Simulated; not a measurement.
System: wurtzite MgO, space group P6_3mc, 4 atoms in the cell, relaxed with r2SCAN; a = 3.288 Å, c = 5.034 Å (hexagonal axes). Starting point: PBE, norm-conserving set, no spin polarisation, no spin-orbit coupling, 6×6×4 k mesh, 1240 eV cutoff, fixed occupations. Many-body step: G0W0 with empty bands 177, screening cutoff 140 eV and frequency treatment contour deformation.

In PBE the smallest gap over these k points is 3.56 eV, with direct gaps of 3.56 eV at Γ, 6.55 eV at A and 8.13 eV at L.

What does G0W0 give?

Answer. Over the k points that were corrected, the smallest gap goes from 3.56 eV in PBE (direct at Γ) to 5.65 eV in G0W0 (direct at Γ), a change of +2.09 eV (+59 %). Counted from the valence top, the lowest empty level moves by +2.09 eV at Γ, +2.35 eV at A and +2.19 eV at L; over the 17 points that were corrected the shifts run from +1.97 to +2.40 eV: a spread of 0.43 eV on a mean of 2.27 eV, so one scissor shift describes this level only roughly. The top filled level also moves against the valence top, by −0.20 eV at K. The quasiparticle weight (renormalisation factor) lies between 0.76 and 0.84 for the top filled and first empty levels.

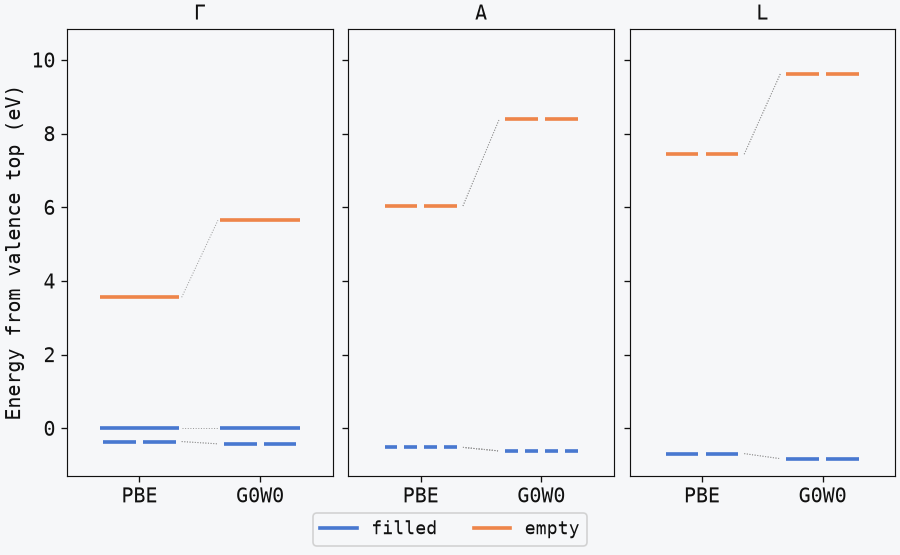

Levels at Γ, A and L in PBE and in G0W0, each set counted from its own valence top. Degenerate partners of corrected states are drawn at the same energy.

```
k point  PBE direct gap (eV)  G0W0 direct gap (eV)
      Γ                 3.56                  5.65
      A                 6.55                  9.00
      L                 8.13                 10.45
```

The usual form of MgO is rocksalt. Bands, cutoffs and mesh are finite, so these values aren't at the basis limit.

Time and hardware: the run behind this (4 atoms in its input) took 6.2 min of wall time on 2 threads of Arm Neoverse V1, with a peak memory of 0.96 GiB. Command: `dft run input.yaml --threads 2 --pin off --max-ram 3686MiB --backend cpu --events-out ev --progress --plain --runs-dir out`. The host was shared, and the program was a development build.
